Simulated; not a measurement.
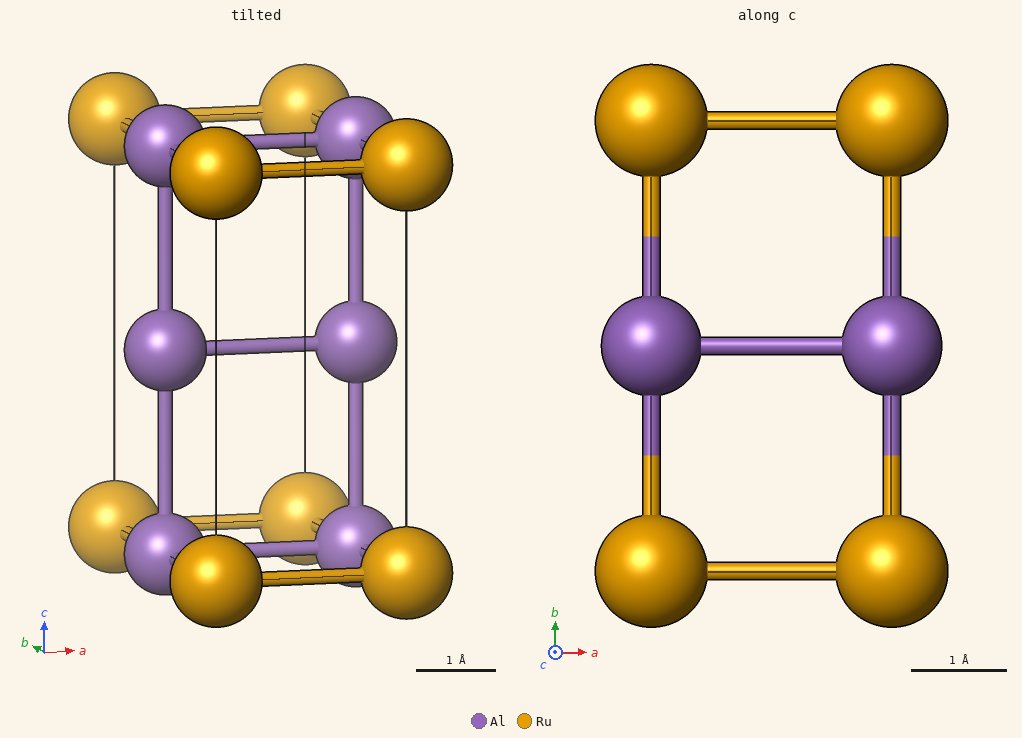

An orthographic ball-and-stick view of the structure, slightly off an axis and along the c axis. Thin lines show the conventional unit cell, with boundary atoms drawn in all their periodic places. Cell: a = 2.54 Å, b = 4.75 Å, c = 5.29 Å, α = 90.00°, β = 90.00°, γ = 90.00°.

It goes back to a random cell made by a generator, so it need not be a real form of the compound. Earlier steps of the study may have refined or changed the cell and positions. It went into a calculation with the program.

Characterise what is shown.

The formula is Al$_{2}$Ru. Its lattice is primitive orthorhombic, its space group Pmmm (No. 47). Cell content: 2 Al, 1 Ru, that is 1 formula unit. Around each Ru lie two Al and two Ru in a distorted square planar arrangement (about 2.4 Å to Al, 2.5 Å to Ru). Al takes two kinds of site: 1g with four Al in a square planar arrangement at about 2.5 to 2.6 Å; 1e with four Al and two Ru in a distorted octahedral arrangement (about 2.5 to 2.6 Å to Al, 2.4 Å to Ru). The bonds build a three-dimensional framework.

Calculation details: unnamed code, DFT PBE, scalar-relativistic, plane waves, PAW; E_cut = 420 eV, an 18×10×10 sampling of the Brillouin zone, Gaussian smearing of 0.1 eV, no spin polarisation.

Does it come out as a metal, or with a gap?

No gap: in this calculation bands cross the Fermi level.

What does a Bader analysis give?

Al +0.22 to +0.80 e; Ru -1.01 e.

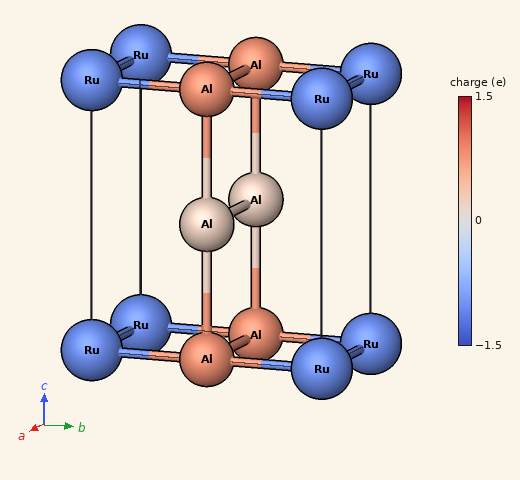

The atoms coloured by those charges. The run's cell of 3 atoms is drawn.

Is the structure in equilibrium?

Yes. All forces vanish to within 0.01 eV/Å. The pressure is 0.0 GPa, close to zero.

Run time: the PBE single point behind this (3 atoms in its input) took 83 s of wall time on one thread of Intel Xeon Platinum 8259CL (Skylake/Cascade Lake), with a peak memory of 0.73 GiB. The command was `dft run input.yaml --threads 1 --pin off --max-ram 2560MiB --backend cpu --events-out ev --progress --plain --runs-dir out`. The host was shared, and the program was a development build.
